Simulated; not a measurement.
Structure (in its standard cell), the end point of a relaxation with DFT PBEsol, scalar-relativistic, plane waves, PAW; the starting structure was generated, so it need not be a known form of this composition:

```
Al
1.0
     2.78793    0.00000    0.00000
     0.00000    4.88266    0.00000
     0.00000    0.00000   10.31009
Al
8
Direct
  0.00000 0.00000 0.86782
  0.50000 0.00000 0.63218
  0.00000 0.50000 0.36782
  0.50000 0.50000 0.13218
  0.50000 0.00000 0.36782
  0.00000 0.00000 0.13218
  0.50000 0.50000 0.86782
  0.00000 0.50000 0.63218
```

Q: Predict the [110] zone-axis pattern (300 kV, kinematic, B = 0.5 Å²).

A: The spots form a centred rectangular net whose two shortest vectors correspond to d = 5.16 Å and 2.36 Å, 76.8° apart. They are 0 0 2 and 1 -1 1. The pattern has symmetry 2mm. The lattice centring (F) removes all reflections that break h + k = 2n, h + l = 2n; reflections such as 2 -2 -2, 2 -2 2 are allowed by the space group alone, but for these atoms absent or too weak to see.

Strongest reflections with d > 0.80 Å, one of each family (|F|² from tabulated Gaussian fits of the electron scattering factors, times a small damping for the curvature of the Ewald sphere):

| hkl | d (Å) | I (strongest = 100) |
| --- | --- | --- |
| 0 0 4 | 2.578 | 100 |
| 1 -1 1 | 2.357 | 38 |
| 1 -1 3 | 1.979 | 33 |
| 0 0 8 | 1.289 | 13 |
| 2 -2 0 | 1.211 | 13 |
| 1 -1 7 | 1.258 | 11 |

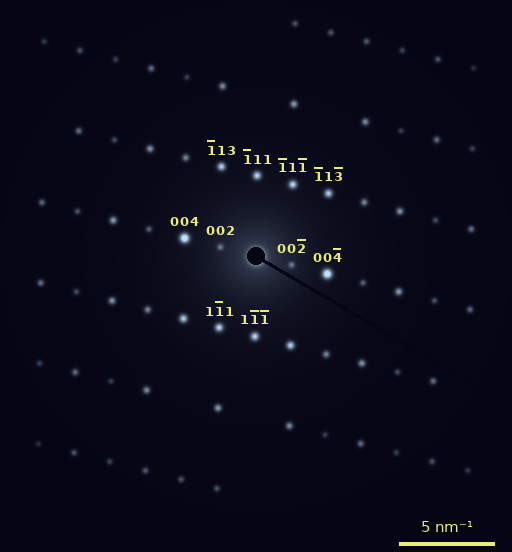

Calculated pattern, seen from the source side with [110] pointing towards the source.

Run time: the PBEsol cell relaxation behind this (2 atoms in its input) took 2.9 min of wall time on one thread (processor not recorded). The program was a development build.
